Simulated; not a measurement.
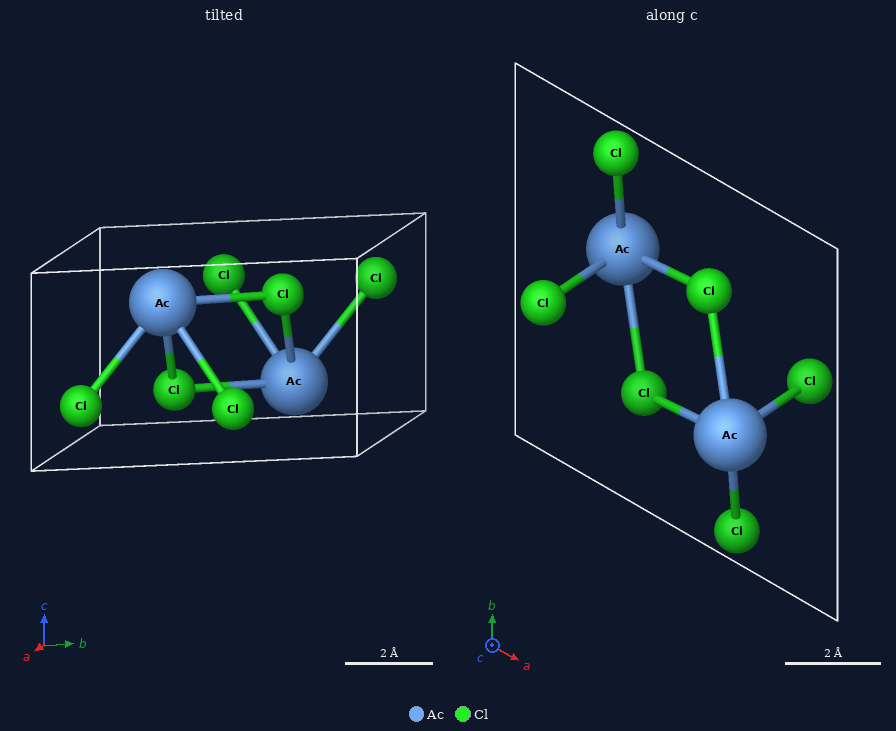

Crystal structure, ball-and-stick style, seen slightly off an axis and along the c axis. The conventional unit cell is drawn as a box.

Cell constants: a = 7.90 Å, b = 7.90 Å, c = 4.59 Å, α = 90.00°, β = 90.00°, γ = 120.00°.

Which compound is drawn?

Answer. AcCl3. The cell holds 2 Ac, 6 Cl, counting shared atoms by their share.

What space-group symmetry does the structure have?

Answer. P6_3/m (No. 176), with Ac on 2c and Cl on 6h.

What kind of network do the bonds form?

Answer. The bonds build a three-dimensional framework.

The structure comes from a structure type known for this compound. It was relaxed at fixed volume with DFT PBE, spin-orbit coupling, plane waves, PAW.

Time and hardware: the PBE fixed-volume relaxation with spin-orbit coupling behind this (8 atoms in its input) took 36 s of wall time on 8 threads (processor not recorded). The program was a development build.
